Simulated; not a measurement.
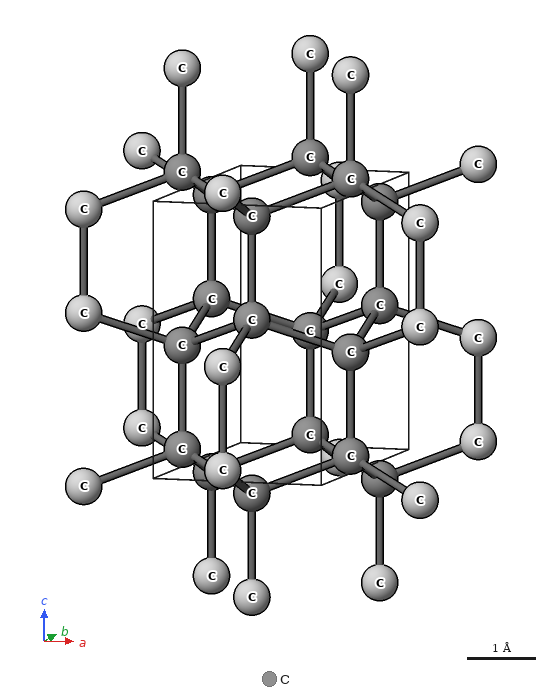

Shown here is a ball-and-stick view of the crystal, taken slightly off an axis. Atoms at the boundary of the conventional unit cell (the box) are drawn once for each face, edge or corner they touch. Bonds that leave the box are completed with the atoms at their other ends, in fainter colours.

C, space group Cmcm (No. 63), a = 2.630 Å, b = 4.336 Å, c = 4.169 Å, α = 90.00°, β = 90.00°, γ = 90.00°. Source of the structure: a structure type filled with this element by a generator (whether the element takes this form wasn't checked). The cell was then strained or its atoms displaced on purpose. The program was used for an electronic-structure calculation on it.

This one geometry was computed with an electronic-structure code (DFT, plane waves, PAW) at three levels of theory: PBE, HSE06 and r2SCAN. It was relaxed with r2SCAN and then strained.

Question: Which level gives the highest pressure at this volume, and what does that say about its equilibrium volume?

Answer: Highest: PBE (-15.1 GPa), which points to the largest equilibrium volume. Lowest, with the smallest volume: HSE06 (-25.0 GPa). Levels within 0.5 GPa of each other can't be told apart.

Question: How does the band gap change with the level of theory?

Answer: PBE: a gap of 2.97 eV, indirect; r2SCAN: a gap of 3.13 eV, indirect; HSE06: a gap of 4.07 eV, indirect.

Question: Collect the results in a table.

Answer:
| level | cutoff (eV) | k-mesh of the run's cell | gap (eV) | pressure (GPa) |
| --- | --- | --- | --- | --- |
| PBE | 420 | 12×12×6 | 2.97 | -15.1 |
| HSE06 | 420 | 9×9×4 | 4.07 | -25.0 |
| r2SCAN | 500 | 12×12×6 | 3.13 | -19.3 |

Gaps are taken on the k-mesh, the band path or extra points of each run.

Wall-clock times with 4 atoms in the input: PBE single point, 0.64 s; r2SCAN single point, 1.2 s; HSE06 single point, 12 s. They ran on 4 threads (processor not recorded). Launch command: `dft run input.yaml --threads 4 --pin off --max-ram 3686MiB --backend cpu --events-out ev --progress --plain --runs-dir out`. This isn't a like-for-like benchmark. The program was a development build.
